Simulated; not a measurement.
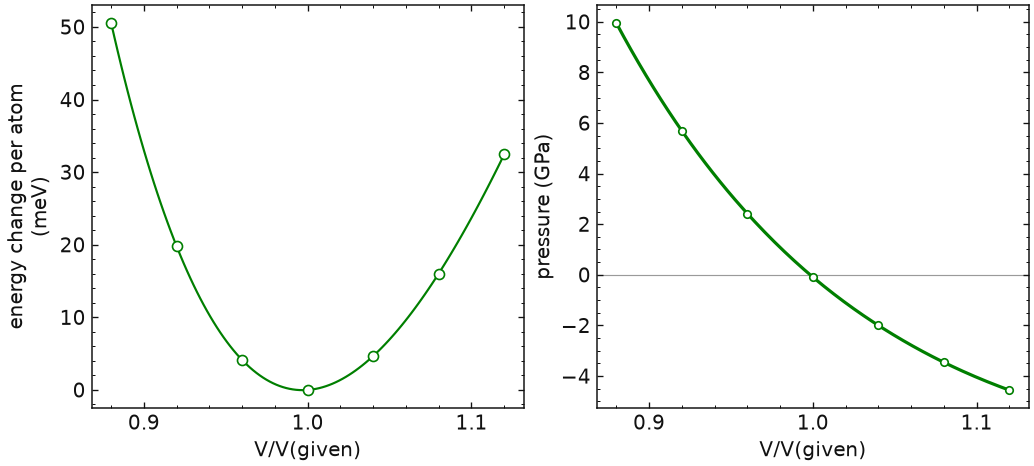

Figure. Energy change per atom and pressure against V/V(given) for Zn, space group P6/mmm (No. 191).

V(given) is 16.14 Å³/atom.

A third-order Birch–Murnaghan fit gives V0 = 16.09 Å³/atom, B0 = 55.2 GPa and B′ = 5.8. The energy change per atom is 50.53 meV at V/V(given) 0.88 and 32.44 meV at 1.12; the lowest computed point is at V/V(given) 1.00 (0.00 meV). The pressure falls from 9.95 GPa at V/V(given) 0.88 to −4.56 GPa at 1.12, and changes sign near 1.00.

Method: plane-wave DFT, scalar-relativistic PAW made under PBE with cores redone for the functional, no dispersion; the given relaxed cell is scaled uniformly, energy at zero smearing counts from the unscaled cell, pressure at the given Fermi-Dirac smearing is positive in compression. Level: revPBE, no spin polarisation.

- wave cutoff: 420 eV
- smearing width: 0.1 eV
- k mesh: 9×9×13

Cell as given: a = 4.538 Å, b = 4.538 Å, c = 2.715 Å, α = 90.00°, β = 90.00°, γ = 120.00°; 3 atoms.

Input of one of the runs behind the figure:
```
crystal:
  lattice:
    - [4.4767538916, 0.0, 0.0]
    - [-2.2383769458, 3.8769825966, 0.0]
    - [0.0, 0.0, 2.6778737102]
  atoms:
    - { symbol: Zn, position: [0.0, 0.0, 1.0] }
    - { symbol: Zn, position: [0.3333333333, 0.6666666667, 0.5] }
    - { symbol: Zn, position: [0.6666666667, 0.3333333333, 0.5] }
hamiltonian:
  xc: revpbe
  pseudopotentials:
    kind: paw
    paw:
      Zn: "pseudopotentials/Zn.paw"
basis:
  ecutwfc: 420
  fft_grid_basis: typed
kpoints:
  mp_grid: { grid: [9, 9, 13], shift: [0, 0, 0] }
magnetization:
  spin_polarized: false
scf:
  occupations: { method: fermi_dirac, width: 0.1 }
  lower_state_search: "off"
output:
  stress: true
  write_density: true
  write_potential: true
  elf: true
  volumetric_format: npy
```

Launched with:
```bash
dft run input.yaml --threads 2 --pin off --max-ram 5120MiB --backend cpu --events-out ev --progress --plain --runs-dir out
```

Time and hardware: 7 timed runs behind this (revPBE equation of state; inputs of 3 atoms) needed 2.7 to 4.3 s of wall time each (median 3.6 s), on 2 threads of Arm Neoverse V1. The hosts were shared, so the times are rough. The program was a development build.
